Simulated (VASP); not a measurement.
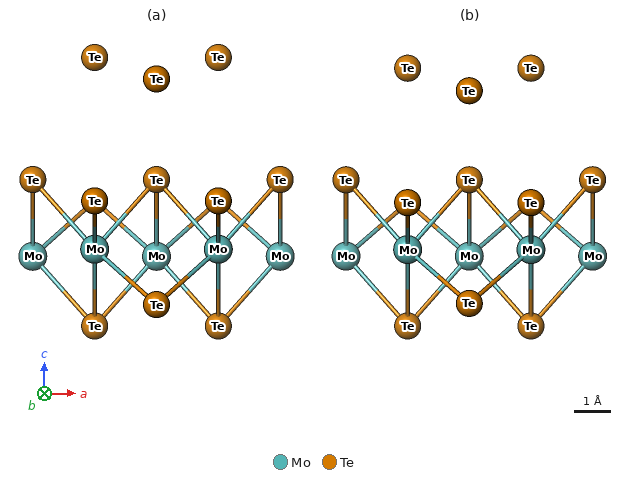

The structure of a crystal of Te₂Mo (a generated structure, set up in Pmn2_1) before (left) and after (right) a relaxation, at one scale.

Style: ball-and-stick. Shown: the atoms within 5.0 Å of the atom that moves most (axes of the cell of the calculation), along the b axis.

The run lets cell and atoms move.

Level of theory: Kohn-Sham DFT of a periodic cell, PBE with D3(BJ), VASP PAW PBE potentials, recommended in VASP.

The input:
```
ALGO = Normal ; EDIFF = 1E-6
EDIFFG = -0.01 ; ENCUT = 600
GGA = PE ; IBRION = 2
ISIF = 3 ; ISMEAR = 0
IVDW = 12 ; KPAR = 4
LASPH = True ; LCHARG = False
LREAL = False ; LWAVE = False
NELM = 80 ; NSW = 90
PREC = Accurate ; SIGMA = 0.03
```

Launched with:
```bash
cat potpaw_PBE.64/Mo_sv/POTCAR potpaw_PBE.64/Te/POTCAR > POTCAR
mpirun -np 4 vasp_std > vasp.out
```

Q: What changed between the two?

A: The largest moves relative to the cell, 0.097 Å, are those of Te atoms. Largest moves by element: Te 0.097 Å, Mo 0.006 Å. The volume changes by −4.9 %, with a 3.477 → 3.466 Å (−0.3 %), b 6.335 → 6.348 Å (+0.2 %), c 13.889 → 13.223 Å (−4.8 %). Near-neighbour distances that change, for instance: Mo–Te 2.806 → 2.778 Å, Mo–Te 2.817 → 2.802 Å, Mo–Te 2.705 → 2.694 Å, Mo–Mo 2.898 → 2.893 Å. The space group stays Pmn2_1 (No. 31). After 25 geometry steps the energy has fallen by 8.9 meV per atom. The largest force component goes from 0.11 to 0.0062 eV/Å. The pressure goes from −1.49 to −0.01 GPa. At step 1 the optimiser overshot: the energy rose above the start, and later steps came back.

Cost: the PBE+D3(BJ) cell relaxation behind this (12 atoms in its input) took 63 min on 4 MPI ranks of Intel Xeon Platinum 8259CL (Skylake/Cascade Lake). The host was shared, so the time is rough.
